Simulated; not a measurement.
System: Os, space group P6/mmm (No. 191).

Starting cell:
```cif
data_structure
_symmetry_space_group_name_H-M 'P 1'
_symmetry_Int_Tables_number 1
_cell_length_a 4.2656
_cell_length_b 4.2656
_cell_length_c 2.6793
_cell_angle_alpha 90.000
_cell_angle_beta 90.000
_cell_angle_gamma 120.000
_cell_volume 42.22
loop_
_atom_site_label
_atom_site_type_symbol
_atom_site_fract_x
_atom_site_fract_y
_atom_site_fract_z
_atom_site_occupancy
Os1 Os 0.00000 0.00000 0.00000 1
Os2 Os 0.33333 0.66667 0.50000 1
Os3 Os 0.66667 0.33333 0.50000 1
```

Computed with an electronic-structure code: plane-wave DFT, scalar-relativistic PAW made under PBE with cores redone for the functional, no dispersion; the given relaxed cell is scaled uniformly, energy at zero smearing counts from the unscaled cell, pressure at the given Fermi-Dirac smearing is positive in compression. Level: LDA, no spin polarisation.

```json
{"setting": "wave cutoff", "value": "420 eV"}
{"setting": "smearing width", "value": "0.1 eV"}
{"setting": "k mesh", "value": "10×10×13"}
```

V(given) is 14.07 Å³/atom.

Describe the result: the energy change per atom and pressure against V/V(given). The V/V(given) takes the values 0.88, 0.92, 0.96, 1.00, 1.04, 1.08, 1.12.

A third-order Birch–Murnaghan fit gives V0 = 14.06 Å³/atom, B0 = 420 GPa and B′ = 4.7. The energy change per atom is 335 meV at V/V(given) 0.88 and 216 meV at 1.12; the lowest computed point is at V/V(given) 1.00 (0 meV). The pressure falls from 72 GPa at V/V(given) 0.88 to −36 GPa at 1.12, and changes sign near 1.00.

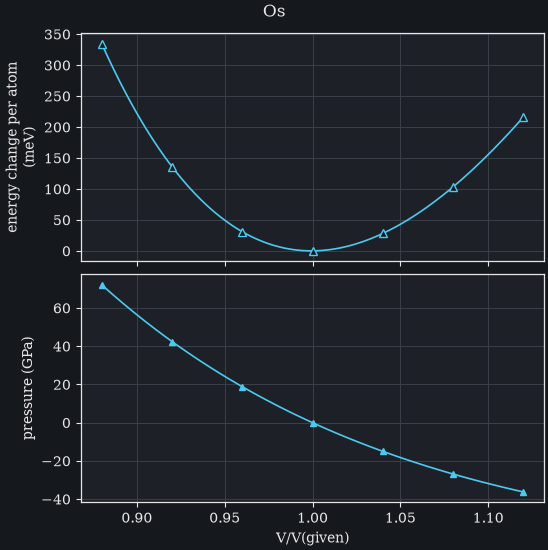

Time and hardware: 7 timed runs behind this (inputs of 3 atoms) needed 2.3 to 3.4 s of wall time each (median 2.8 s), on 2 threads of Arm Neoverse V2. The hosts were shared with other jobs. The program was a development build.
